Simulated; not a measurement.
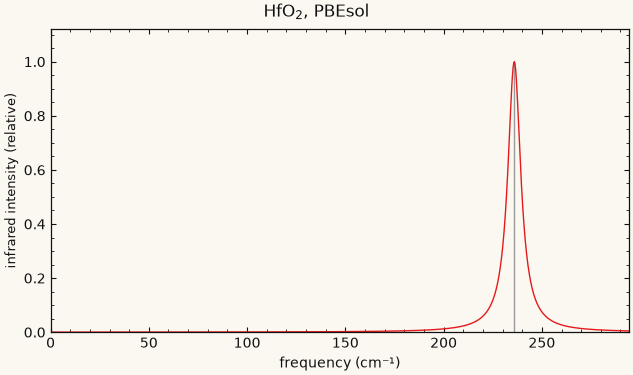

The figure shows the infrared spectrum of the zone-centre phonons for HfO₂, space group Fm-3m (No. 225) (cell built by us, not taken from a database). Lines are broadened by Lorentzians of 8 cm⁻¹ full width; the spectrum is scaled to its strongest line. These are zero-field (TO) frequencies; inactive modes don't show.

Structure:
```yaml
crystal:
  lattice:
    - [0.00000, 2.52191, 2.52191]
    - [2.52191, 0.00000, 2.52191]
    - [2.52191, 2.52191, 0.00000]
  atoms:
    - { symbol: Hf, position: [0.00000, 0.00000, 0.00000] }
    - { symbol: O, position: [0.25000, 0.25000, 0.25000] }
    - { symbol: O, position: [0.75000, 0.75000, 0.75000] }
```

How it was computed, with an electronic-structure code: perturbation theory at the zone centre of a relaxed insulator, optical modes (intensities summed over a level), dielectric tensors and Born charges, a negative frequency is imaginary, spin-unpolarised plane waves. Level: PBEsol.

periodic directions 3; potentials PAW; wave cutoff 420 eV; k mesh 8×8×8.

### Which are the strongest infrared lines?

The strongest infrared line is at 236.0 cm⁻¹, the only infrared-active level.

Timing: the PBEsol phonon run behind this took 11 s on 4 threads of Arm Neoverse V1, with a peak memory of 0.59 GiB. Launch command: `dft run input.yaml --threads 4 --pin off --max-ram 7372MiB --backend cpu --events-out ev --progress --plain --runs-dir out`. The host was shared with other jobs. The program was a development build.
